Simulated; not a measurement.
SbRu

The calculation's input:

```
crystal:
  lattice:
    - [0.0, 2.7384220865, 2.7384220865]
    - [2.7384220865, 0.0, 2.7384220865]
    - [2.7384220865, 2.7384220865, 0.0]
  atoms:
    - { symbol: Ru, position: [0.0, 0.0, 0.0] }
    - { symbol: Sb, position: [0.5, 0.5, 0.5] }
kpoints:
  mp_grid: { grid: [12, 12, 12] }
scf:
  occupations: { method: fermi_dirac, width: 0.08 }
hamiltonian:
  xc: pbe
  pseudopotentials: { kind: paw }
output:
  forces: true
  stress: true
  eigenvalues: true
  efg: { contact_densities: true }
  write_density: true
  write_potential: true
  elf: true
  volumetric_format: npy
```

Run with:

```sh
dft run input.yaml --threads 1 --pin off --max-ram 2048MiB --backend cpu --events-out ev --progress --plain --runs-dir out
```

Below, planes, directions and counts refer to the conventional cell (a = 5.48 Å, b = 5.48 Å, c = 5.48 Å, α = 90.00°, β = 90.00°, γ = 90.00°).

Space group Fm-3m; computed pressure about −6 GPa in this cell; computed without spin polarisation.

The calculation used DFT, PBE, PAW with the program's default frozen-core files, scalar-relativistic.

Question: What can the converged valence pseudo-density and electron localisation function tell about the bonding?

Answer: Sb–Ru (2.74 Å): the density is about 0.36 e/Å³ at the midpoint; the ELF is about 0.40 at the midpoint.

Question: Does the calculation give a band gap?

Answer: It has no gap at the Fermi level in this calculation.

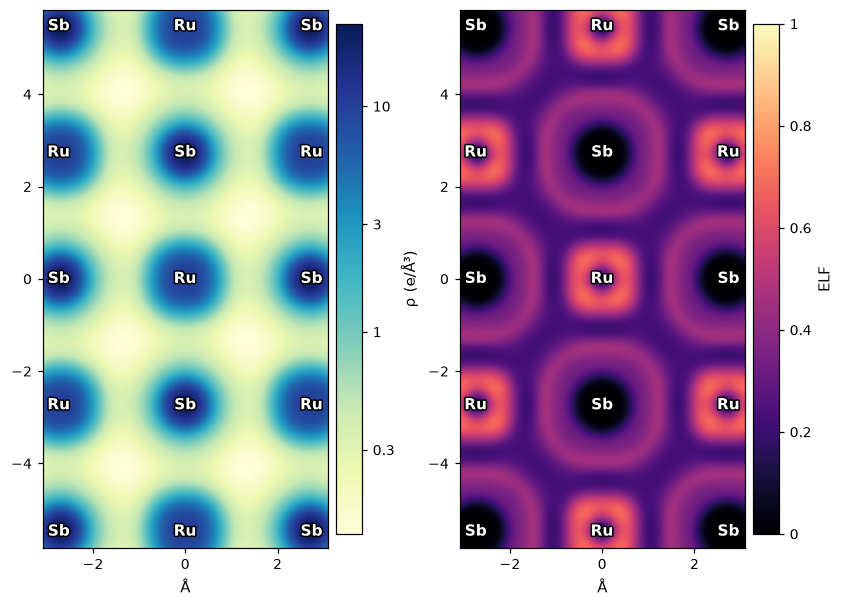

Computed valence pseudo-density and electron localisation function on the (100) plane of the conventional cell, in this order. 

In a PAW calculation such maps are meaningful between the atoms, not at the nuclei.

The run behind this (2 atoms in its input) took 6 s of wall time on one thread of Arm Neoverse V1, with a peak memory of 0.4 GiB. The host was shared, so the time is rough. The program was a development build.
